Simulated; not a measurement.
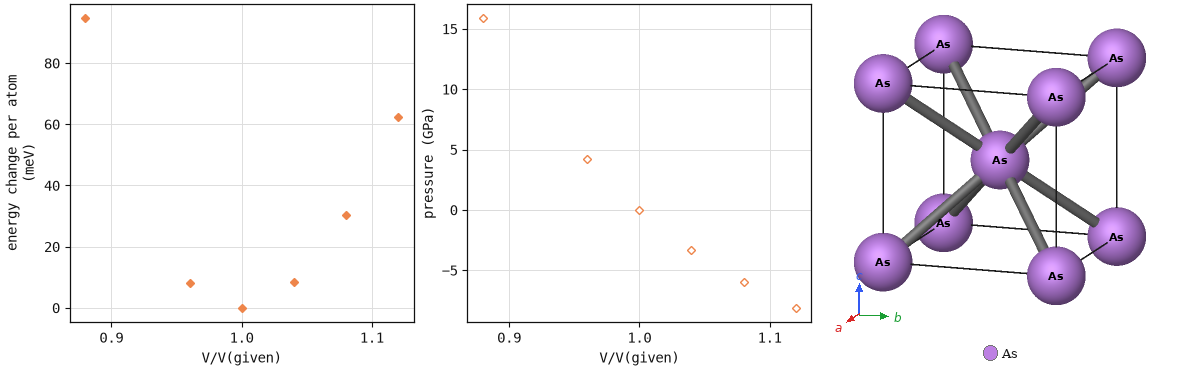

Plotted: energy change per atom and pressure against V/V(given) for As, space group Im-3m (No. 229). The conventional cell is drawn beside the plot.

Structure:
```cif
data_structure
_symmetry_space_group_name_H-M 'P 1'
_symmetry_Int_Tables_number 1
_cell_length_a 2.8665
_cell_length_b 2.8665
_cell_length_c 2.8665
_cell_angle_alpha 109.471
_cell_angle_beta 109.471
_cell_angle_gamma 109.471
_cell_volume 18.13
loop_
_atom_site_label
_atom_site_type_symbol
_atom_site_fract_x
_atom_site_fract_y
_atom_site_fract_z
_atom_site_occupancy
As1 As 0.00000 0.00000 0.00000 1
```

Calculation: plane-wave DFT, scalar-relativistic PAW made under PBE with cores redone for the functional, no dispersion; the given relaxed cell is scaled uniformly, energy at zero smearing counts from the unscaled cell, pressure at the given Fermi-Dirac smearing is positive in compression. Level: PBEsol, no spin polarisation.

```
       setting     value
   wave cutoff    420 eV
smearing width    0.1 eV
        k mesh  15×15×15
```

V(given) is 18.13 Å³/atom.

The point at V/V(given) 0.92 is left out of the plot. What does the calculation give there?

```tsv
V/V(given)	energy change per atom (meV)	pressure (GPa)
0.92	38.09	9.42
```

Time and hardware: 7 timed runs behind this (PBEsol equation of state) took 0.47 to 0.65 s of wall time each (median 0.58 s), on 2 threads of Intel Xeon 6975P-C (Granite Rapids). The hosts were shared, so the times are rough. The program was a development build.
